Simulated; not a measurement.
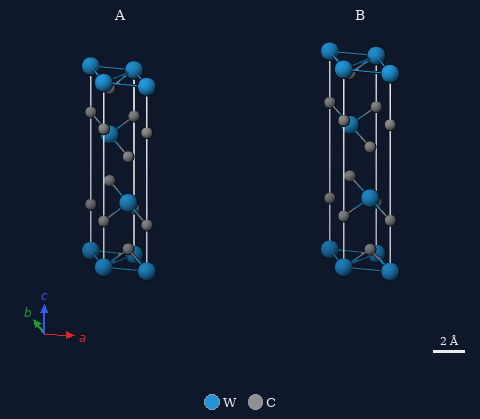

Two geometries of a crystal of WC2 (built on the cadmium chloride_166 type) (coarse preliminary run), drawn at one scale. One is the start of a relaxation, the other its converged end. A ball-and-stick model of the conventional cell (3 times the calculation's cell), seen from a free direction. Lengths and directions refer to the drawn axes.

Computed with DFT PBE, scalar-relativistic, plane waves, PAW. Set-up: plane-wave cutoff 420 eV; k-point mesh 9 × 9 × 9; occupations gaussian; smearing width 0.1 eV; no spin polarisation; cell and atoms relaxed; force threshold 0.04 eV/Å; at most 70 steps.

Which of the two is the end point?

Structure B is the relaxed one. Case: cadmium chloride type (R-3m, No. 166). Over 9 accepted moves (12 points after the start) the energy falls by 225 meV per atom. The largest force component goes from 2.3 to 0.015 eV/Å. Pressure: 44.22 GPa at the start and 0.21 GPa at the end. The line search rejected the trial step at point 7 of the run, counted from 0. At 2 points the geometry stayed and the basis and grid were re-selected for the new cell (energy shift of 9.1 meV per atom at most each time). The largest moves relative to the cell, 0.12 Å, are those of C atoms. W stays in place. The volume changes by +24.2 %, with a = b 2.910 → 3.131 Å (+7.6 %), c 13.183 → 14.143 Å (+7.3 %). Some distances before and after: W–W 2.910 → 3.131 Å, C–W 2.007 → 2.093 Å. Bond angles that change, for instance: W–C–W 92.9° → 96.8°. The space group stays R-3m (No. 166). The run took roughly 80 core-seconds on a shared host.
